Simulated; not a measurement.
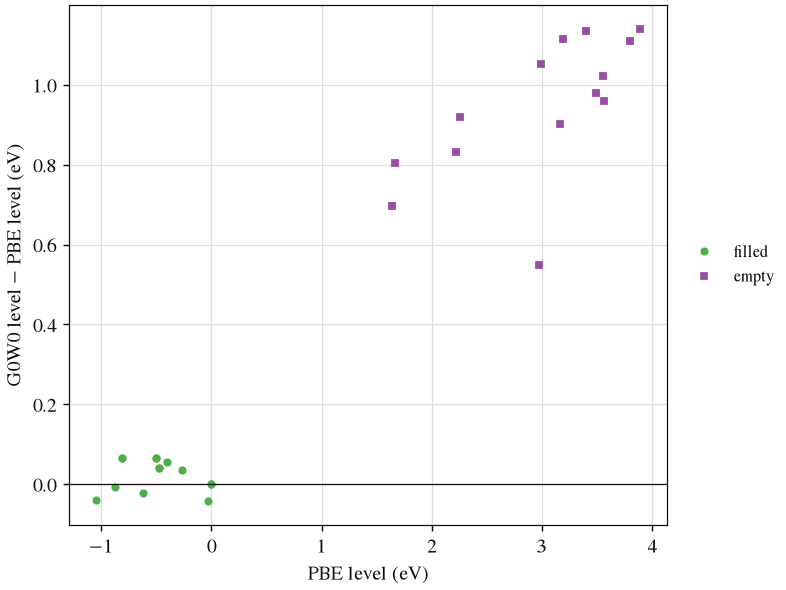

Change of each level from PBE to G0W0 against its PBE energy, both sets counted from their own valence top.

System: zincblende YP, space group F-43m, 2 atoms in the primitive cell, relaxed with r2SCAN; cubic a = 6.290 Å. Starting point: PBE, built-in PAW set, no spin polarisation, no spin-orbit coupling, 4×4×4 k mesh, 420 eV cutoff, fixed occupations. Many-body step: G0W0 with empty bands 141, screening cutoff 100 eV and frequency treatment contour deformation.

### By how much does the gap open?

Over the k points that were corrected, the smallest gap goes from 1.64 eV in PBE (direct at X) to 2.34 eV in G0W0 (direct at X), a change of +0.70 eV (+42 %).

### What are the quasiparticle weights at the band edges?

The quasiparticle weight (renormalisation factor) lies between 0.71 and 0.77 for the top filled and first empty levels.

### Is the correction a rigid shift of the empty levels?

Counted from the valence top, the lowest empty level moves by +0.70 eV at X, +0.80 eV at W and +0.55 eV at Γ; over the 7 points that were corrected the shifts run from +0.55 to +1.05 eV: a spread of 0.50 eV on a mean of 0.83 eV, so one scissor shift doesn't describe this level. Only two empty levels a point were corrected, so a higher one could drop under them.

| k point | PBE direct gap (eV) | G0W0 direct gap (eV) |
| --- | --- | --- |
| X | 1.64 | 2.34 |
| W | 1.70 | 2.55 |
| Γ | 3.79 | 4.27 |

The k mesh is coarse (spacing up to 0.43 Å⁻¹), so the values aren't converged. The usual form of YP is rocksalt. Bands, cutoffs and mesh are finite, so these values aren't at the basis limit.

The run behind this (2 atoms in its input) took 11 s (wall time) on one NVIDIA H100 GPU, with 2 threads of AMD EPYC 7R13 (Zen 3). The host was shared, and the program was a development build.
